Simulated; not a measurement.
**Geometry relaxation of AlP (part 1 of 2)**

AlP (4 atoms in the cell), computed with DFT PBE, scalar-relativistic, plane waves, PAW, no spin polarisation.

The structure was made by swapping elements on the sites of another compound; it need not be a known phase. It belongs to a series of runs on one base structure; here: CrB type (Cmcm, No. 63).

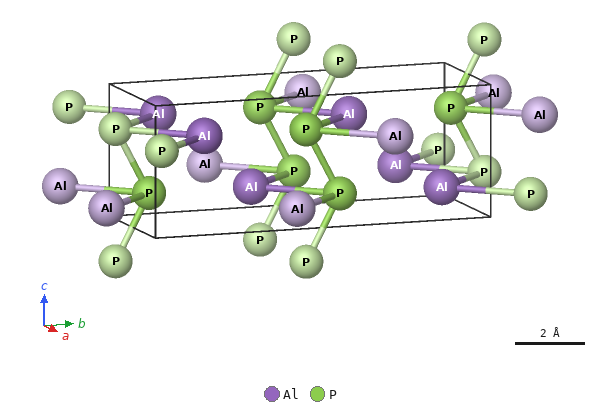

The input geometry (ball-and-stick view of the cell 2 times as large as that of the calculation, set on its symmetry axes, seen slightly off an axis; neighbours outside the cell are drawn fainter).

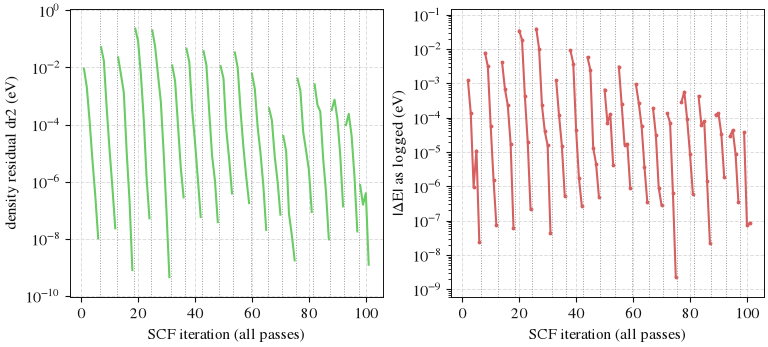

Convergence of the self-consistent field: density residual dr2 and size of the energy change against the SCF iteration. The dotted lines part the SCF passes of the relaxation: geometry steps, rejected trials and re-solves on a re-selected basis. The 18 passes take 4 to 7 iterations each, 101 in all.

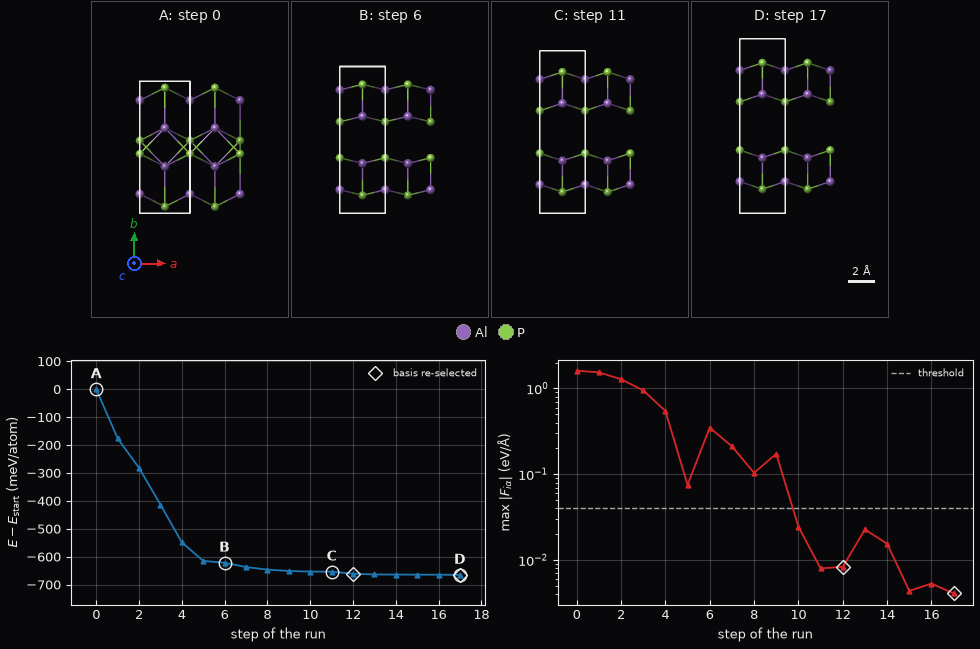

Frames of the relaxation (ball-and-stick view of the cell 2 times as large as that of the calculation, set on its symmetry axes, repeated 2 × 1 × 1, along the c axis) above the curves, on which the letters mark them (the first geometry is step 0 here and step 1 in the log).

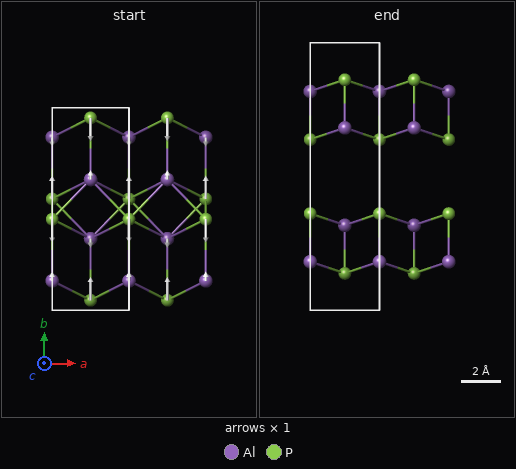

Before (left) and after (right) the relaxation, at one scale (ball-and-stick view of the cell 2 times as large as that of the calculation, set on its symmetry axes, repeated 2 × 1 × 1, along the c axis). The white arrows give the displacements (without the part carried along by the change of the cell), at true length. Over 15 geometry steps the energy falls by 664 meV per atom. Largest force component: 1.6 eV/Å at the start, 0.0041 eV/Å at the end. The pressure goes from −2.60 to 0.05 GPa. 1 further SCF at an unchanged geometry re-selected the plane-wave basis for the new cell. The largest moves relative to the cell, 1.22 Å, are those of P3 and P4. By element the largest moves are P 1.22 Å, Al 0.50 Å. Cell: a 3.959 → 3.572 Å (−9.8 %), b 10.446 → 13.796 Å (+32.1 %), c 3.932 → 3.305 Å (−16.0 %). Volume +0.1 %. Among the contacts that change: P3–P4 2.226 → 4.158 Å, Al1–P3 2.848 → 4.765 Å, Al1–P4 2.965 → 2.506 Å. New near contacts form: Al1–P3 (3.18 → 2.48 Å), Al2–P4 (3.18 → 2.48 Å). Near contacts open: P3–P4 (2.23 → 4.16 Å). Among the angles that change: P3–Al2–P3 140.5° → 152.2°, Al2–P3–Al2 140.5° → 152.2°, P3–Al2–P3 83.8° → 90.9°. The space group stays Cmcm (No. 63). The energy change given includes the shifts at the re-selections in mid-walk, which come without any move. A last SCF at the same geometry on a re-selected plane-wave basis shifts the energy by −0.7 meV per atom. (Atoms are counted from 1 in the order of the input.)

The input and output of the run follow.

## Input file
```yaml
crystal:
  lattice:
    - [1.979484859, -5.2228975502, 0.0]
    - [1.979484859, 5.2228975502, 0.0]
    - [0.0, 0.0, 3.9322199225]
  atoms:
    - { symbol: Al, position: [0.854, 0.146, 0.75] }
    - { symbol: Al, position: [0.146, 0.854, 0.25] }
    - { symbol: P, position: [0.55, 0.45, 0.75] }
    - { symbol: P, position: [0.45, 0.55, 0.25] }
basis:
  ecutwfc: 420
kpoints:
  mp_grid: { grid: [6, 6, 4] }
hamiltonian:
  xc: pbe
scf:
  occupations: { method: gaussian, width: 0.1 }
  lower_state_search: "off"
output:
  forces: true
  stress: true
  eigenvalues: true
relax:
  adjacent_minimum: "off"
  f_tol: 0.04
  max_steps: 70
  cell: { stress_tol: 0.4 }
```

Launch command:
```bash
dft run input.yaml --threads 1 --pin off --max-ram 2560MiB --backend cpu --events-out ev --progress --plain --runs-dir out
```

## Log
```
Engine: dft, x86_64-unknown-linux-gnu
Pseudopotentials: kind: paw
Pseudopotential: Al, paw, valence charge 3, recommended cutoff 420 eV (normal), Al.paw
Pseudopotential: P, paw, valence charge 5, recommended cutoff 420 eV (normal), P.paw
Functional definition: PBE
  parameter kappa = 0.804
  parameter beta = 0.06672455060314922
  exchange = pbe_x(kappa = kappa, mu = beta*pi^2/3)
  correlation = pbe_c(beta = beta)
Crystal: 4 atoms, lattice volume = 81.308 Å³
Basis set: ecut = 420 eV, 1619 PW (Γ), exchange–correlation on 80×80×54 points (8 copies of the dense FFT grid, shifted against one another)
Bands: 12, of which v1, the nominal top of the filled ones, is band 8 counted from 1 (7 counted from 0)
Symmetry: 8 space group operations
Space group: Cmcm (ITA 63), of the structure as read, at distance tolerance 4.3e-5 Å
k-points: 39 of 144
Non-local potential: Al, projectors of the file, l = 0: 2, l = 1: 2, l = 2: 1
Non-local potential: P, projectors of the file, l = 0: 2, l = 1: 2, l = 2: 2
PAW form: soft (Blöchl's): semilocal exchange-correlation on the pseudo side does not see the compensation charge
PAW one-centre angular grid: Al, 110 points (default); XC on 64 Gauss nodes
PAW one-centre angular grid: P, 110 points (default); XC on 64 Gauss nodes
Initial density: superposition of atomic densities (neutral atoms: chi_scale 0, normalization atom), corrected by the library's trained network
Initial wavefunctions: pseudopotential atomic-orbital guess
Functional: x = pbe(κ = 0.804, μ = 0.2195149727645171), c = pbe(β = 0.06672455060314922)
SCF iter   1: F=—  HF=-2584.451928 eV  |F-HF|=—  |Δ(HF+E_count)|=         —  Δρ=3.18e-3  dr2=9.02e-3  ethr=1.77e-3  ⟨swp⟩=7.5  Hψ=3719  notcnv=0
preconditioner: auto → Kerker (q_TF=auto, 2.081 Å⁻¹)  [metal: Δε(μ)=0.068 eV  Ē_g=7.373 eV  σ=0.100 eV  W_gap=0.34  n_scr=12 (ndim 8)  ℏωp=16.5 eV  f_vac=0.000  D(μ)=3.80/eV (n_scr^D=38)]
SCF iter   2: F=—  HF=-2584.450678 eV  |F-HF|=—  |Δ(HF+E_count)|=   1.25e-3  Δρ=1.65e-3  dr2=2.01e-3  ethr=5.63e-5  ⟨swp⟩=2.2  Hψ=1013  notcnv=0
SCF iter   3: F=—  HF=-2584.450542 eV  |F-HF|=—  |Δ(HF+E_count)|=   1.35e-4  Δρ=3.60e-4  dr2=1.27e-4  ethr=1.26e-5  ⟨swp⟩=2.2  Hψ=765  notcnv=0
SCF iter   4: F=—  HF=-2584.450543 eV  |F-HF|=—  |Δ(HF+E_count)|=   9.59e-7  Δρ=7.64e-5  dr2=5.37e-6  ethr=7.93e-7  ⟨swp⟩=2.4  Hψ=777  notcnv=0
SCF iter   5: F=—  HF=-2584.450554 eV  |F-HF|=—  |Δ(HF+E_count)|=   1.11e-5  Δρ=1.76e-5  dr2=2.98e-7  ethr=3.36e-8  ⟨swp⟩=2.4  Hψ=796  notcnv=0
SCF iter   6: F=-2584.450554 eV  HF=-2584.450554 eV  |F-HF|=2.87e-9  |Δ(HF+E_count)|=   2.43e-8  Δρ=2.89e-6  dr2=1.03e-8  ethr=6.25e-10  ⟨swp⟩=7.7  Hψ=2917  notcnv=0
SCF 1 converged in 6 iterations: F = -2584.450554 eV  dr2 = 1.03e-8
  greatest PAW one-centre occupation: 0.817 electrons in one spin orbital (limit 2), on the P atom at site 3 (counted from 0), in its partial waves of l = 0
relax step   1: F+E_penalty+E_count = -2584.45055447 eV  Δ(F+E_penalty+E_count) = +0.000e0 eV  max|allowed force component| = 1.612e0 eV/Å  Δτ_max = 0.0000 Å  P = -2.596 GPa  Ω = 81.308 Å³  (6 SCF iters, dr2 threshold 1.00e-7 eV, accepted)
Crystal: 4 atoms, lattice volume = 74.266 Å³
Basis set: ecut = 420 eV, 1439 PW (Γ), exchange–correlation on 80×80×54 points (8 copies of the dense FFT grid, shifted against one another)
Initial density: handed on by an earlier stage of this run
Initial wavefunctions: those handed on with the density
iter 1 solved again at ethr=3.22e-4 eV; its pass at ethr=3.10e-3 eV (dr2=5.16e-2 eV) is discarded
SCF iter   1: F=—  HF=-2585.164371 eV  |F-HF|=—  |Δ(HF+E_count)|=         —  Δρ=6.33e-3  dr2=5.12e-2  ethr=3.22e-4  ⟨swp⟩=1.4  Hψ=4064  notcnv=0
preconditioner: auto → Kerker (q_TF=auto, 2.112 Å⁻¹)  [metal: Δε(μ)=0.034 eV  Ē_g=7.624 eV  σ=0.100 eV  W_gap=0.18  n_scr=12 (ndim 8)  ℏωp=17.2 eV  f_vac=0.000  D(μ)=1.28/eV (n_scr^D=8)]
SCF iter   2: F=—  HF=-2585.156561 eV  |F-HF|=—  |Δ(HF+E_count)|=   7.81e-3  Δρ=3.72e-3  dr2=1.68e-2  ethr=3.20e-4  ⟨swp⟩=1.3  Hψ=482  notcnv=0
SCF iter   3: F=—  HF=-2585.153427 eV  |F-HF|=—  |Δ(HF+E_count)|=   3.13e-3  Δρ=6.04e-4  dr2=3.62e-4  ethr=1.05e-4  ⟨swp⟩=2.6  Hψ=708  notcnv=0
SCF iter   4: F=—  HF=-2585.153371 eV  |F-HF|=—  |Δ(HF+E_count)|=   5.66e-5  Δρ=9.68e-5  dr2=1.25e-5  ethr=2.26e-6  ⟨swp⟩=2.8  Hψ=778  notcnv=0
SCF iter   5: F=—  HF=-2585.153369 eV  |F-HF|=—  |Δ(HF+E_count)|=   1.56e-6  Δρ=2.77e-5  dr2=6.03e-7  ethr=7.84e-8  ⟨swp⟩=2.7  Hψ=782  notcnv=0
SCF iter   6: F=-2585.153369 eV  HF=-2585.153369 eV  |F-HF|=5.62e-9  |Δ(HF+E_count)|=   7.26e-8  Δρ=4.25e-6  dr2=2.32e-8  ethr=2.50e-9  ⟨swp⟩=7.6  Hψ=2699  notcnv=0
SCF 2 converged in 6 iterations: F = -2585.153369 eV  dr2 = 2.32e-8
[... from here on the iterations of each SCF are left out, up to the last one ...]
relax step   2: F+E_penalty+E_count = -2585.15336941 eV  Δ(F+E_penalty+E_count) = -7.028e-1 eV  max|allowed force component| = 1.541e0 eV/Å  Δτ_max = 0.1246 Å  P = -3.202 GPa  Ω = 74.266 Å³  energy of the carried Pulay correction = +1.136e-3 eV  (6 SCF iters, dr2 threshold 4.00e-7 eV, accepted)
Crystal: 4 atoms, lattice volume = 69.923 Å³
Basis set: ecut = 420 eV, 1345 PW (Γ), exchange–correlation on 80×80×54 points (8 copies of the dense FFT grid, shifted against one another)
preconditioner: auto → none  [metal: Δε(μ)=0.015 eV  Ē_g=7.890 eV  σ=0.100 eV  W_gap=0.08  n_scr=8 (ndim 8)  ℏωp=17.8 eV  f_vac=0.000  D(μ)=2.60/eV (n_scr^D=26)]
SCF 3 converged in 6 iterations: F = -2585.577773 eV  dr2 = 8.00e-10
relax step   3: F+E_penalty+E_count = -2585.57777295 eV  Δ(F+E_penalty+E_count) = -4.244e-1 eV  max|allowed force component| = 1.284e0 eV/Å  Δτ_max = 0.0907 Å  P = -2.536 GPa  Ω = 69.923 Å³  energy of the carried Pulay correction = +1.889e-3 eV  (6 SCF iters, dr2 threshold 4.00e-7 eV, accepted)
Crystal: 4 atoms, lattice volume = 63.328 Å³
Basis set: ecut = 420 eV, 1241 PW (Γ), exchange–correlation on 80×80×54 points (8 copies of the dense FFT grid, shifted against one another)
preconditioner: auto → none  [metal: Δε(μ)=0.013 eV  Ē_g=8.247 eV  σ=0.100 eV  W_gap=0.07  n_scr=8 (ndim 8)  ℏωp=18.7 eV  f_vac=0.000  D(μ)=2.68/eV (n_scr^D=26)]
SCF 4 converged in 6 iterations: F = -2586.102719 eV  dr2 = 5.19e-8
relax step   4: F+E_penalty+E_count = -2586.10271915 eV  Δ(F+E_penalty+E_count) = -5.249e-1 eV  max|allowed force component| = 9.494e-1 eV/Å  Δτ_max = 0.1927 Å  P = +3.461 GPa  Ω = 63.328 Å³  energy of the carried Pulay correction = +3.120e-3 eV  (6 SCF iters, dr2 threshold 4.00e-7 eV, accepted)
Crystal: 4 atoms, lattice volume = 64.338 Å³
Basis set: ecut = 420 eV, 1255 PW (Γ), exchange–correlation on 80×80×54 points (8 copies of the dense FFT grid, shifted against one another)
preconditioner: auto → none  [metal: Δε(μ)=0.042 eV  Ē_g=8.311 eV  σ=0.100 eV  W_gap=0.23  n_scr=8 (ndim 8)  ℏωp=18.5 eV  f_vac=0.000  D(μ)=1.21/eV (n_scr^D=4)]
SCF 5 converged in 7 iterations: F = -2586.643979 eV  dr2 = 4.52e-10
relax step   5: F+E_penalty+E_count = -2586.64397933 eV  Δ(F+E_penalty+E_count) = -5.413e-1 eV  max|allowed force component| = 5.482e-1 eV/Å  Δτ_max = 0.1939 Å  P = +4.353 GPa  Ω = 64.338 Å³  energy of the carried Pulay correction = +2.924e-3 eV  (7 SCF iters, dr2 threshold 4.00e-7 eV, accepted)
Crystal: 4 atoms, lattice volume = 66.829 Å³
Basis set: ecut = 420 eV, 1293 PW (Γ), exchange–correlation on 80×80×54 points (8 copies of the dense FFT grid, shifted against one another)
preconditioner: auto → Kerker (q_TF=auto, 2.150 Å⁻¹)  [metal: Δε(μ)=0.096 eV  Ē_g=8.247 eV  σ=0.100 eV  W_gap=0.49  n_scr=12 (ndim 8)  ℏωp=18.2 eV  f_vac=0.000  D(μ)=0.82/eV (n_scr^D=2)]
SCF 6 converged in 5 iterations: F = -2586.909731 eV  dr2 = 2.81e-7
relax step   6: F+E_penalty+E_count = -2586.90973075 eV  Δ(F+E_penalty+E_count) = -2.658e-1 eV  max|allowed force component| = 7.537e-2 eV/Å  Δτ_max = 0.1234 Å  P = +3.459 GPa  Ω = 66.829 Å³  energy of the carried Pulay correction = +2.453e-3 eV  (5 SCF iters, dr2 threshold 4.00e-7 eV, accepted)
Crystal: 4 atoms, lattice volume = 72.991 Å³
Basis set: ecut = 420 eV, 1417 PW (Γ), exchange–correlation on 80×80×54 points (8 copies of the dense FFT grid, shifted against one another)
preconditioner: auto → Kerker (q_TF=auto, 2.119 Å⁻¹)  [metal: Δε(μ)=0.039 eV  Ē_g=7.877 eV  σ=0.100 eV  W_gap=0.22  n_scr=12 (ndim 8)  ℏωp=17.4 eV  f_vac=0.000  D(μ)=0.90/eV (n_scr^D=2)]
SCF 7 converged in 6 iterations: F = -2586.936043 eV  dr2 = 5.72e-8
relax step   7: F+E_penalty+E_count = -2586.93604262 eV  Δ(F+E_penalty+E_count) = -2.631e-2 eV  max|allowed force component| = 3.489e-1 eV/Å  Δτ_max = 0.0334 Å  P = -3.463 GPa  Ω = 72.991 Å³  energy of the carried Pulay correction = +1.352e-3 eV  (6 SCF iters, dr2 threshold 4.00e-7 eV, accepted)
Crystal: 4 atoms, lattice volume = 72.297 Å³
preconditioner: auto → Kerker (q_TF=auto, 2.122 Å⁻¹)  [metal: Δε(μ)=0.042 eV  Ē_g=8.094 eV  σ=0.100 eV  W_gap=0.23  n_scr=12 (ndim 8)  ℏωp=17.5 eV  f_vac=0.000  D(μ)=1.42/eV (n_scr^D=8)]
SCF 8 converged in 6 iterations: F = -2586.997604 eV  dr2 = 3.82e-8
relax step   8: F+E_penalty+E_count = -2586.99760447 eV  Δ(F+E_penalty+E_count) = -6.156e-2 eV  max|allowed force component| = 2.121e-1 eV/Å  Δτ_max = 0.0619 Å  P = +0.292 GPa  Ω = 72.297 Å³  energy of the carried Pulay correction = +1.472e-3 eV  (6 SCF iters, dr2 threshold 4.00e-7 eV, accepted)
Crystal: 4 atoms, lattice volume = 72.779 Å³
Basis set: ecut = 420 eV, 1419 PW (Γ), exchange–correlation on 80×80×54 points (8 copies of the dense FFT grid, shifted against one another)
preconditioner: auto → Kerker (q_TF=auto, 2.120 Å⁻¹)  [metal: Δε(μ)=0.028 eV  Ē_g=8.089 eV  σ=0.100 eV  W_gap=0.15  n_scr=10 (ndim 8)  ℏωp=17.4 eV  f_vac=0.000  D(μ)=1.93/eV (n_scr^D=14)]
SCF 9 converged in 5 iterations: F = -2587.034828 eV  dr2 = 3.84e-7
relax step   9: F+E_penalty+E_count = -2587.03482802 eV  Δ(F+E_penalty+E_count) = -3.722e-2 eV  max|allowed force component| = 1.040e-1 eV/Å  Δτ_max = 0.0595 Å  P = +0.141 GPa  Ω = 72.779 Å³  energy of the carried Pulay correction = +1.389e-3 eV  (5 SCF iters, dr2 threshold 4.00e-7 eV, accepted)
Crystal: 4 atoms, lattice volume = 74.728 Å³
Basis set: ecut = 420 eV, 1453 PW (Γ), exchange–correlation on 80×80×54 points (8 copies of the dense FFT grid, shifted against one another)
preconditioner: auto → Kerker (q_TF=auto, 2.110 Å⁻¹)  [metal: Δε(μ)=0.053 eV  Ē_g=8.117 eV  σ=0.100 eV  W_gap=0.28  n_scr=10 (ndim 8)  ℏωp=17.2 eV  f_vac=0.000  D(μ)=0.78/eV (n_scr^D=2)]
SCF 10 converged in 6 iterations: F = -2587.054450 eV  dr2 = 1.77e-7
relax step  10: F+E_penalty+E_count = -2587.05445010 eV  Δ(F+E_penalty+E_count) = -1.962e-2 eV  max|allowed force component| = 1.733e-1 eV/Å  Δτ_max = 0.0759 Å  P = +0.537 GPa  Ω = 74.728 Å³  energy of the carried Pulay correction = +1.058e-3 eV  (6 SCF iters, dr2 threshold 4.00e-7 eV, accepted)
Crystal: 4 atoms, lattice volume = 76.691 Å³
Basis set: ecut = 420 eV, 1495 PW (Γ), exchange–correlation on 80×80×54 points (8 copies of the dense FFT grid, shifted against one another)
preconditioner: auto → Kerker (q_TF=auto, 2.101 Å⁻¹)  [metal: Δε(μ)=0.043 eV  Ē_g=8.096 eV  σ=0.100 eV  W_gap=0.23  n_scr=10 (ndim 8)  ℏωp=17.0 eV  f_vac=0.000  D(μ)=1.10/eV (n_scr^D=2)]
SCF 11 converged in 6 iterations: F = -2587.062906 eV  dr2 = 2.05e-8
relax step  11: F+E_penalty+E_count = -2587.06290558 eV  Δ(F+E_penalty+E_count) = -8.455e-3 eV  max|allowed force component| = 2.453e-2 eV/Å  Δτ_max = 0.0363 Å  P = -0.310 GPa  Ω = 76.691 Å³  energy of the carried Pulay correction = +7.331e-4 eV  (6 SCF iters, dr2 threshold 4.00e-7 eV, accepted)
Crystal: 4 atoms, lattice volume = 75.992 Å³
Basis set: ecut = 420 eV, 1467 PW (Γ), exchange–correlation on 80×80×54 points (8 copies of the dense FFT grid, shifted against one another)
preconditioner: auto → Kerker (q_TF=auto, 2.104 Å⁻¹)  [metal: Δε(μ)=0.096 eV  Ē_g=8.114 eV  σ=0.100 eV  W_gap=0.43  n_scr=10 (ndim 8)  ℏωp=17.0 eV  f_vac=0.000  D(μ)=0.96/eV (n_scr^D=2)]
SCF 12 converged in 5 iterations: F = -2587.063919 eV  dr2 = 6.95e-8
relax step  12: F+E_penalty+E_count = -2587.06391947 eV  Δ(F+E_penalty+E_count) = -1.014e-3 eV  max|allowed force component| = 8.006e-3 eV/Å  Δτ_max = 0.0110 Å  P = +0.074 GPa  Ω = 75.992 Å³  energy of the carried Pulay correction = +8.478e-4 eV  (5 SCF iters, dr2 threshold 4.00e-7 eV, accepted)
Basis set: ecut = 420 eV, 1467 PW (Γ), exchange–correlation on 90×90×48 points (8 copies of the dense FFT grid, shifted against one another)
Initial wavefunctions: pseudopotential atomic-orbital guess (no wavefunctions were taken with the density)
preconditioner: auto → Kerker (q_TF=auto, 2.104 Å⁻¹)  [metal: Δε(μ)=0.101 eV  Ē_g=8.113 eV  σ=0.100 eV  W_gap=0.45  n_scr=10 (ndim 8)  ℏωp=17.0 eV  f_vac=0.000  D(μ)=0.94/eV (n_scr^D=2)]
SCF 13 converged in 5 iterations: F = -2587.093102 eV  dr2 = 1.74e-9
```

Time and hardware: the PBE cell relaxation behind this (4 atoms in its input) took 58 s on one thread of Intel Xeon Platinum 8259CL (Skylake/Cascade Lake), with a peak memory of 0.44 GiB. The host was shared with other jobs. The program was a development build.
